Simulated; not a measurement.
## Co: a changed input and its effect

System: Co (Im-3m, 1 atom in the cell).
Method of the first run: DFT PBE, scalar-relativistic, plane waves, PAW, spin-polarised.

The structure was built on a prototype by a generator; it need not be a known phase. Text and figures count atoms from 1; the logs count them from 0 in places.

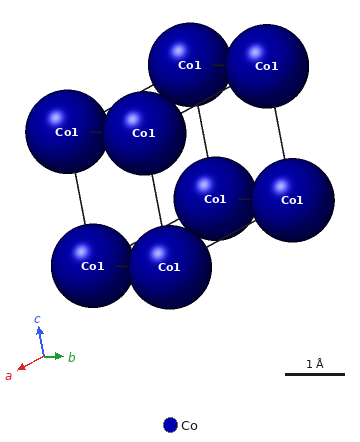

**Figure 1.** The structure (spheres-only view of the cell of the calculation, seen at an oblique angle; atoms are numbered from 1 in the order of the input).

**Input, the first run**
```yaml
crystal:
  lattice:
    - [-1.4083265853, 1.4083265853, 1.4083265853]
    - [1.4083265853, -1.4083265853, 1.4083265853]
    - [1.4083265853, 1.4083265853, -1.4083265853]
  atoms:
    - { symbol: Co, position: [0.0, 0.0, 0.0], spin: 2.07 }
basis:
  ecutwfc: 600
  ecutrho_ratio: 5
kpoints:
  mp_grid: { grid: [10, 10, 10] }
hamiltonian:
  xc: pbe
scf:
  occupations: { method: gaussian, width: 0.05 }
output:
  forces: true
  stress: true
  eigenvalues: true
  populations: true
magnetization:
  spin_polarized: true
```

Hardware: 4 threads of an x86-64 CPU, shared host.

**Output, shortened to warnings, some set-up lines, iterations and results (the first run)**
```
Basis set: ecut = 600 eV, 369 PW (Γ), exchange–correlation on 48×48×48 points (8 copies of the dense FFT grid, shifted against one another)
Symmetry: 48 space group operations
k-points: 47 of 1000
Initial density: superposition of atomic densities (chi_scale 0.1, normalization cell)
[...]
SCF iter   1: F=—  HF=-5125.792717 eV  |F-HF|=—  |Δ(HF+E_count)|=         —  Δρ=9.25e-2 (↑4.96e-2 ↓9.25e-2)  dr2=1.23e0  dr2_m=7.14e-2  M=1.885 μB ∫|m|=1.947 μB  β_m=0.30  …
SCF iter   2: F=—  HF=-5125.344494 eV  |F-HF|=—  |Δ(HF+E_count)|=   4.48e-1  Δρ=3.58e-2 (↑3.58e-2 ↓2.14e-2)  dr2=9.50e-2  dr2_m=3.58e-2  M=1.823 μB ∫|m|=1.917 μB  β_m=0.28  …
SCF iter   3: F=—  HF=-5125.606097 eV  |F-HF|=—  |Δ(HF+E_count)|=   2.62e-1  Δρ=1.83e-2 (↑1.83e-2 ↓1.71e-2)  dr2=1.09e-2  dr2_m=2.32e-2  M=1.822 μB ∫|m|=1.922 μB  β_m=0.60  …
SCF iter   4: F=—  HF=-5126.046563 eV  |F-HF|=—  |Δ(HF+E_count)|=   4.40e-1  Δρ=1.47e-2 (↑1.47e-2 ↓6.90e-3)  dr2=2.74e-2  dr2_m=3.26e-3  M=1.822 μB ∫|m|=1.949 μB  β_m=0.80  …
SCF iter   5: F=—  HF=-5126.071829 eV  |F-HF|=—  |Δ(HF+E_count)|=   2.53e-2  Δρ=7.16e-3 (↑7.16e-3 ↓1.54e-3)  dr2=3.79e-3  dr2_m=1.32e-3  M=1.822 μB ∫|m|=1.960 μB  β_m=0.69  …
SCF iter   6: F=—  HF=-5126.075215 eV  |F-HF|=—  |Δ(HF+E_count)|=   3.39e-3  Δρ=1.81e-3 (↑1.81e-3 ↓3.87e-4)  dr2=1.65e-4  dr2_m=1.13e-4  M=1.822 μB ∫|m|=1.958 μB  β_m=0.84  …
SCF iter   7: F=—  HF=-5126.075363 eV  |F-HF|=—  |Δ(HF+E_count)|=   1.48e-4  Δρ=3.31e-4 (↑3.31e-4 ↓9.32e-5)  dr2=1.23e-5  dr2_m=1.94e-6  M=1.822 μB ∫|m|=1.958 μB  β_m=0.84  …
SCF iter   8: F=—  HF=-5126.075367 eV  |F-HF|=—  |Δ(HF+E_count)|=   3.84e-6  Δρ=2.99e-5 (↑2.99e-5 ↓2.39e-5)  dr2=2.11e-7  dr2_m=1.77e-9  M=1.822 μB ∫|m|=1.958 μB  β_m=0.88  …
SCF iter   9: F=—  HF=-5126.075367 eV  |F-HF|=—  |Δ(HF+E_count)|=   4.09e-8  Δρ=1.16e-5 (↑8.12e-6 ↓1.16e-5)  dr2=2.78e-8  dr2_m=4.66e-10  M=1.822 μB ∫|m|=1.958 μB  β_m=0.94  …
SCF iter  10: F=-5126.075367 eV  HF=-5126.075367 eV  |F-HF|=6.82e-11  |Δ(HF+E_count)|=   2.15e-9  Δρ=1.36e-6 (↑1.36e-6 ↓8.68e-7)  dr2=1.27e-10  dr2_m=1.76e-11  M=1.822 μB …
SCF 1 converged in 10 iterations: F = -5126.075367 eV  dr2 = 1.27e-10
SCF converged after 10 iterations
Magnetization: 1.8220 μB (9.4110 up, 7.5890 down)
Absolute magnetization: 1.9580 μB (∫|ρ↑−ρ↓|, with the PAW one-centre terms)
Spin contamination: 0.0279 ħ² per cell (⟨S²⟩ above its minimum at these occupations)
Per-site moments (μB) at R_I (Å): [(1.884756098325902, 1.0062084447482034)]
Free energy (F): -5126.075367 eV
Harris-Foulkes:  -5126.075367 eV  (|F-HF|=6.82e-11)
Internal energy: -5126.073320 eV  (E = F + TS)
E sigma→0 (E₀):  -5126.074344 eV
Entropy (-TS):   -0.002047 eV (-2.047 meV/atom)
Fermi energy:    18.396981 eV
--- Per-component energies (eV) ---
  E_band       = -255.224723
  E_kinetic    = 452.275359
  E_local      = -2872.432679  (includes V_loc(G=0)·N_el)
  E_nonlocal   = 454.635262
  E_hartree    = 1201.799474
  E_xc         = -158.679419
  E_vxc        = -204.736044  (∫ρ·V_xc dr)
  E_paw        = -1515.257069  (= ΣΔE_a)
  E_vpaw       = -488.566254  (= ΣTr[D̂ρ^β])
  E_aug_tail   = 0.000004  (compensation charges beyond the density's cutoff)
  E_ewald      = -2688.414253
  E_smearing   = -0.002047  (= −TS)
  E_closure    = -0.000000  (closes the sum)
  Σ components = -5126.075367   (vs F -5126.075367, Δ=0.00e0)
--- Forces (eV/Å), atoms counted from 1 ---
  atom   1  Co    -0.00000000     0.00000000    -0.00000000
  max |Σ_I F_I| component: 8.22e-32 eV/Å
--- Stress (GPa, compression-positive) ---
       -0.371972      -0.000000       0.000000
        0.000000      -0.371972      -0.000000
       -0.000000       0.000000      -0.371972
  P = ⅓ Tr σ = -0.3720 GPa (-3.720 kbar)
--- Löwdin populations: 1 site ---
  site symbol       q [e]    m [muB]
     0     Co     16.7574     1.8884
  spilling = 0.014269 (of n_electrons = 17.000000)
```

For the second run the input was changed thus:
```diff
-    - [-1.4083265853, 1.4083265853, 1.4083265853]
-    - [1.4083265853, -1.4083265853, 1.4083265853]
-    - [1.4083265853, 1.4083265853, -1.4083265853]
+    - [-1.4055224055, 1.4055224055, 1.4055224055]
+    - [1.4055224055, -1.4055224055, 1.4055224055]
+    - [1.4055224055, 1.4055224055, -1.4055224055]
-    - { symbol: Co, position: [0.0, 0.0, 0.0], spin: 2.07 }
+    - { symbol: Co, position: [0.0, 0.0, 0.0], spin: 1.5 }
```

Predict how the results change.

With the same functional and potentials, the second run lies 0.11 meV per atom higher. The pressure goes from −0.37 to 0.90 GPa. The volume per atom goes from 11.17 to 11.11 Å³. The SCF takes 9 iterations against 10.

**Output, shortened to warnings, some set-up lines, iterations and results (the second run)**
```
Basis set: ecut = 600 eV, 369 PW (Γ), exchange–correlation on 48×48×48 points (8 copies of the dense FFT grid, shifted against one another)
Symmetry: 48 space group operations
k-points: 47 of 1000
Initial density: superposition of atomic densities (chi_scale 0.1, normalization cell)
[...]
SCF iter   1: F=—  HF=-5125.846002 eV  |F-HF|=—  |Δ(HF+E_count)|=         —  Δρ=1.63e-1 (↑2.75e-2 ↓1.63e-1)  dr2=1.26e0  dr2_m=8.83e-1  M=1.858 μB ∫|m|=1.918 μB  β_m=0.30  …
SCF iter   2: F=—  HF=-5125.361895 eV  |F-HF|=—  |Δ(HF+E_count)|=   4.84e-1  Δρ=8.86e-2 (↑8.86e-2 ↓4.96e-2)  dr2=9.87e-2  dr2_m=4.69e-1  M=1.822 μB ∫|m|=1.912 μB  β_m=0.34  …
SCF iter   3: F=—  HF=-5125.726823 eV  |F-HF|=—  |Δ(HF+E_count)|=   3.65e-1  Δρ=4.68e-2 (↑4.68e-2 ↓4.65e-2)  dr2=3.20e-3  dr2_m=2.18e-1  M=1.822 μB ∫|m|=1.922 μB  β_m=0.59  …
SCF iter   4: F=—  HF=-5126.047964 eV  |F-HF|=—  |Δ(HF+E_count)|=   3.21e-1  Δρ=1.98e-2 (↑1.98e-2 ↓5.44e-3)  dr2=2.03e-2  dr2_m=1.33e-2  M=1.822 μB ∫|m|=1.947 μB  β_m=0.72  …
SCF iter   5: F=—  HF=-5126.075130 eV  |F-HF|=—  |Δ(HF+E_count)|=   2.72e-2  Δρ=8.76e-4 (↑7.86e-4 ↓8.76e-4)  dr2=9.41e-5  dr2_m=2.45e-5  M=1.822 μB ∫|m|=1.955 μB  β_m=0.86  …
SCF iter   6: F=—  HF=-5126.075254 eV  |F-HF|=—  |Δ(HF+E_count)|=   1.24e-4  Δρ=2.45e-4 (↑2.43e-4 ↓2.45e-4)  dr2=5.52e-6  dr2_m=3.20e-6  M=1.822 μB ∫|m|=1.956 μB  β_m=0.93  …
SCF iter   7: F=—  HF=-5126.075261 eV  |F-HF|=—  |Δ(HF+E_count)|=   6.55e-6  Δρ=7.55e-5 (↑7.55e-5 ↓7.07e-5)  dr2=1.33e-6  dr2_m=1.17e-8  M=1.822 μB ∫|m|=1.956 μB  β_m=0.96  …
SCF iter   8: F=—  HF=-5126.075261 eV  |F-HF|=—  |Δ(HF+E_count)|=   4.64e-8  Δρ=1.87e-5 (↑1.87e-5 ↓1.77e-5)  dr2=8.27e-8  dr2_m=1.24e-9  M=1.822 μB ∫|m|=1.956 μB  β_m=0.98  …
SCF iter   9: F=-5126.075261 eV  HF=-5126.075261 eV  |F-HF|=6.37e-11  |Δ(HF+E_count)|=   7.62e-9  Δρ=1.41e-6 (↑4.57e-7 ↓1.41e-6)  dr2=1.18e-10  dr2_m=3.32e-11  M=1.822 μB …
SCF 1 converged in 9 iterations: F = -5126.075261 eV  dr2 = 1.18e-10
SCF converged after 9 iterations
Magnetization: 1.8220 μB (9.4110 up, 7.5890 down)
Absolute magnetization: 1.9560 μB (∫|ρ↑−ρ↓|, with the PAW one-centre terms)
Spin contamination: 0.0275 ħ² per cell (⟨S²⟩ above its minimum at these occupations)
Per-site moments (μB) at R_I (Å): [(1.8837220483601185, 1.0042049397197508)]
Free energy (F): -5126.075261 eV
Harris-Foulkes:  -5126.075261 eV  (|F-HF|=6.37e-11)
Internal energy: -5126.073191 eV  (E = F + TS)
E sigma→0 (E₀):  -5126.074226 eV
Entropy (-TS):   -0.002070 eV (-2.070 meV/atom)
Fermi energy:    18.527103 eV
--- Per-component energies (eV) ---
  E_band       = -253.134927
  E_kinetic    = 452.452159
  E_local      = -2863.913809  (includes V_loc(G=0)·N_el)
  E_nonlocal   = 454.613477
  E_hartree    = 1198.566472
  E_xc         = -158.747018
  E_vxc        = -204.828424  (∫ρ·V_xc dr)
  E_paw        = -1515.266527  (= ΣΔE_a)
  E_vpaw       = -488.590559  (= ΣTr[D̂ρ^β])
  E_aug_tail   = 0.000005  (compensation charges beyond the density's cutoff)
  E_ewald      = -2693.777951
  E_smearing   = -0.002070  (= −TS)
  E_closure    = 0.000000  (closes the sum)
  Σ components = -5126.075261   (vs F -5126.075261, Δ=0.00e0)
--- Forces (eV/Å), atoms counted from 1 ---
  atom   1  Co    -0.00000000     0.00000000    -0.00000000
  max |Σ_I F_I| component: 1.27e-31 eV/Å
--- Stress (GPa, compression-positive) ---
        0.899594       0.000000      -0.000000
        0.000000       0.899594       0.000000
       -0.000000      -0.000000       0.899594
  P = ⅓ Tr σ = 0.8996 GPa (8.996 kbar)
--- Löwdin populations: 1 site ---
  site symbol       q [e]    m [muB]
     0     Co     16.7578     1.8878
  spilling = 0.014249 (of n_electrons = 17.000000)
```

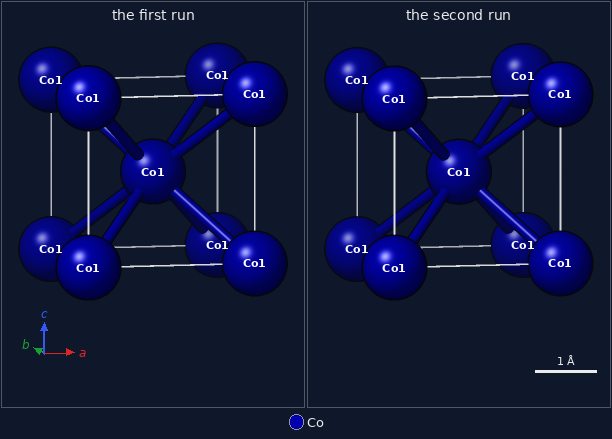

**Figure 2.** The two input geometries at one scale (ball-and-stick view of the cell 2 times as large as that of the calculation, set on its symmetry axes, seen slightly off an axis). No atom moves by more than 0.005 Å relative to the cell. The drawn cell changes as follows: a = b = c 2.817 → 2.811 Å (−0.2 %); the volume changes by −0.6 %. Among the contacts that change: Co1–Co1 2.439 → 2.434 Å.

**The two runs side by side**

| quantity | the first run | the second run |
| --- | --- | --- |
| outcome | converged | converged |
| free energy per atom (eV) | −5126.0754 | −5126.0753 |
| energy per atom, smearing taken to zero (eV) | −5126.0743 | −5126.0742 |
| gap on the mesh (eV) | 0.00 | 0.00 |
| net moment of the cell (μB) | 1.82 | 1.82 |
| absolute moment of the cell (μB) | 1.96 | 1.96 |
| pressure (GPa) | −0.37 | 0.90 |
| volume per atom (Å³) | 11.17 | 11.11 |
| largest force (eV/Å) | 0.000 | 0.000 |
| SCF iterations | 10 | 9 |
| irreducible k-points | 47 | 47 |
| plane waves at Γ | 369 | 369 |
| wall time (shared host) | 1.3 s | 1.1 s |
